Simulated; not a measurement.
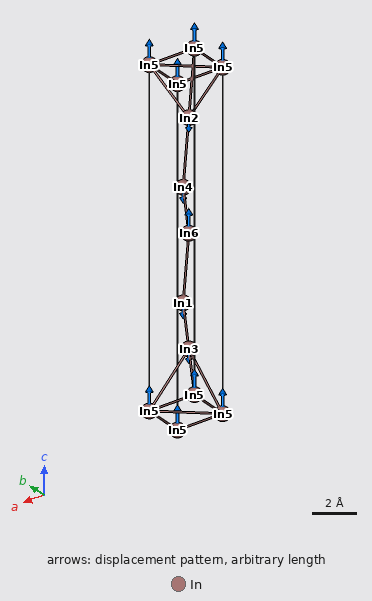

One vibrational mode of a crystal of In (a generated structure) at the zone centre. The blue arrows are the displacements of the atoms (eigenvector over the root of the mass), of arbitrary overall length and sign. The picture is a ball-and-stick view of the cell of the calculation, seen from a free direction.

All numbers below come from an electronic-structure code, DFT PBE, scalar-relativistic, plane waves, PAW.

Input
```yaml
crystal:
  lattice:
    - [3.3992691615, 0.0, 0.0]
    - [-1.6996345808, 2.9438534481, 0.0]
    - [0.0, 0.0, 16.5719660959]
  atoms:
    - { symbol: In, position: [0.6666666667, 0.3333333333, 0.3330760142] }
    - { symbol: In, position: [0.3333333333, 0.6666666667, 0.8338039252] }
    - { symbol: In, position: [0.3333333333, 0.6666666667, 0.1661960748] }
    - { symbol: In, position: [0.6666666667, 0.3333333333, 0.6669239858] }
    - { symbol: In, position: [0.0, 0.0, 0.0] }
    - { symbol: In, position: [0.3333333333, 0.6666666667, 0.5] }
basis:
  ecutwfc: 420
kpoints:
  mp_grid: { grid: [12, 12, 4] }
hamiltonian:
  xc: pbe
scf:
  occupations: { method: fermi_dirac, width: 0.15 }
output:
  eigenvalues: true
phonons:
  method: dfpt
  eigenvectors: true
  qmesh: [3, 3, 1]
  temperatures: { t_max: 1000, t_step: 100 }
  qpath:
    path:
      - [[0.0, 0.0, 0.0], [0.5, 0.0, 0.0], [0.33333333, 0.33333333, 0.0], [0.0, 0.0, 0.0], [0.0, 0.0, 0.5], [0.5, 0.0, 0.5], [0.33333333, 0.33333333, 0.5], [0.0, 0.0, 0.5]]
      - [[0.5, 0.0, 0.5], [0.5, 0.0, 0.0]]
      - [[0.33333333, 0.33333333, 0.5], [0.33333333, 0.33333333, 0.0]]
    npoints: 8
```

Run as
```bash
dft run input.yaml --threads 4 --pin off --max-ram 8192MiB --backend cpu --events-out ev --progress --plain --runs-dir out
```

The frequencies depend somewhat on the k-mesh and the smearing.

### What mode is this, and where does it lie in the spectrum?

This is the A₂″ mode at 83 cm⁻¹, optical level 8 of 9, counted from below (close levels taken together), infrared-active by symmetry. The In (1a) and In (1d) sublattices move against the In (2i) and In (2h) sublattices, along c. In this calculation the crystal has no gap, so free carriers would screen its infrared response.

The PBE phonon run behind this took 25 min of wall time on 4 threads of Arm Neoverse V2, with a peak memory of 5.1 GiB. The host was shared, and the program was a development build.
